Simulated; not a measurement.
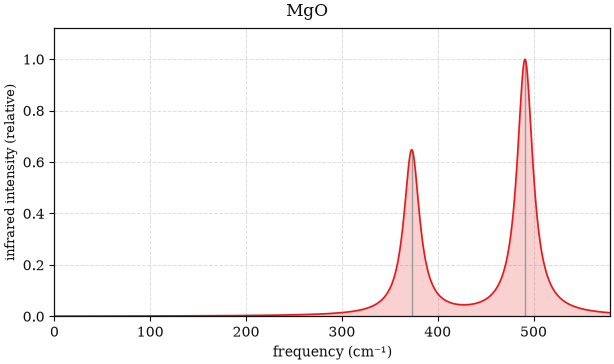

Plotted: infrared spectrum of the zone-centre phonons for MgO, space group P6_3/mmc (No. 194) (cell built by us, not taken from a database). Lines are broadened by Lorentzians of 20 cm⁻¹ full width; the spectrum is scaled to its strongest line. These are zero-field (TO) frequencies; inactive modes don't show.

Structure:
```xyz
4
Lattice="3.4940 0.0000 0.0000 -1.7470 3.0259 0.0000 0.0000 0.0000 4.1943" Properties=species:S:1:pos:R:3 pbc="T T T"
Mg    0.0000    2.0172    1.0486
Mg    1.7470    1.0086    3.1457
O     1.7470    1.0086    1.0486
O     0.0000    2.0172    3.1457
```

How it was computed, with an electronic-structure code: perturbation theory at the zone centre of a relaxed insulator, optical modes (intensities summed over a level), dielectric tensors and Born charges, a negative frequency is imaginary, spin-unpolarised plane waves. Level: PBEsol.

```
            setting   value
periodic directions       3
         potentials     PAW
        wave cutoff  420 eV
             k mesh   9×9×6
```

**Which are the strongest infrared lines?**

The strongest infrared line is at 491.1 cm⁻¹, followed by 372.8 (64 % of it).

Timing: the PBEsol phonon run behind this took 2.6 min of wall time on 2 threads (processor not recorded). Command: `dft run input.yaml --threads 2 --pin off --max-ram 2211MiB --backend cpu --events-out ev --progress --plain --runs-dir out`. The program was a development build.
